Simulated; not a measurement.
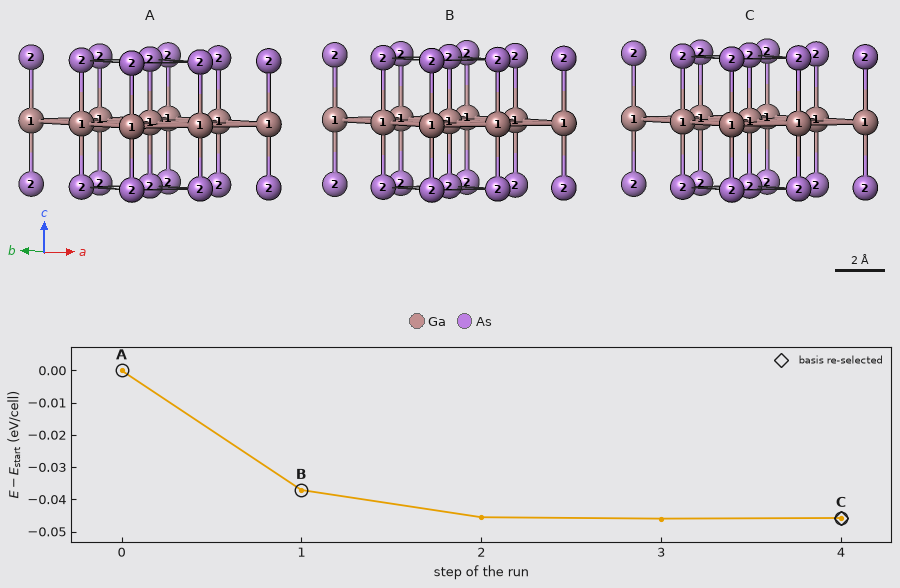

Frames of a relaxation of a crystal of GaAs (a generated structure, set up in P6/mmm), marked on the history of the run. A ball-and-stick model of the cell of the calculation, repeated 2 × 2 × 1 with one cell outlined, seen from a free direction.

All numbers below come from an electronic-structure code, DFT PBE, scalar-relativistic, plane waves, PAW.

Input file:
```yaml
crystal:
  lattice:
    - [2.9329561479, 0.0, 0.0]
    - [-1.4664780739, 2.5400145323, 0.0]
    - [0.0, 0.0, 5.2502258283]
  atoms:
    - { symbol: Ga, position: [0.0, 0.0, 0.5] }
    - { symbol: As, position: [0.0, 0.0, 0.0] }
basis:
  ecutwfc: 420
kpoints:
  mp_grid: { grid: [24, 24, 10] }
hamiltonian:
  xc: pbe
scf:
  occupations: { method: gaussian, width: 0.1 }
output:
  forces: true
  stress: true
  eigenvalues: true
relax:
  adjacent_minimum: "off"
  f_tol: 0.01
  max_steps: 80
  cell: { stress_tol: 0.05 }
```

Command:
```bash
dft run input.yaml --threads 1 --pin off --max-ram 2560MiB --backend cpu --events-out ev --progress --plain --runs-dir out
```

Question: Describe the path.

Answer: No atom moves by more than 0.005 Å relative to the cell. The drawn cell changes as follows: a = b 2.933 → 2.859 Å (−2.5 %), c 5.250 → 5.419 Å (+3.2 %); the volume changes by −1.9 %. Among the contacts that change: Ga1–As2 2.625 → 2.710 Å, Ga1–Ga1 2.933 → 2.859 Å. The space group stays P6/mmm (No. 191). After 3 accepted moves (4 points after the start) the energy has fallen by 45.8 meV per cell of the calculation. All forces vanish by symmetry, so only the cell relaxes. Pressure: −1.07 GPa at the start and −0.03 GPa at the end. At 1 point the geometry stayed and the basis and grid were re-selected for the new cell (energy shift of 0.2 meV per cell of the calculation at most each time). Cost: 79 s on 1 thread of Arm Neoverse V2, with other jobs on the host, peak memory 0.51 GiB. Energy changes below include the shifts from bases selected anew. From step 0 to 1: volume −5.2 %, energy −37.1 meV per cell of the calculation. From step 1 to 4: volume +3.5 %, energy −8.7 meV per cell of the calculation.

| step | E − E(0), meV/atom | pressure, GPa | volume, Å³/atom | note |
| --- | --- | --- | --- | --- |
| 0 | 0.00 | -1.07 | 19.556 |  |
| 1 | -18.55 | 2.39 | 18.542 |  |
| 2 | -22.77 | -0.45 | 19.311 |  |
| 3 | -22.99 | -0.03 | 19.186 |  |
| 4 | -22.89 | -0.03 | 19.186 | same geometry, new basis |
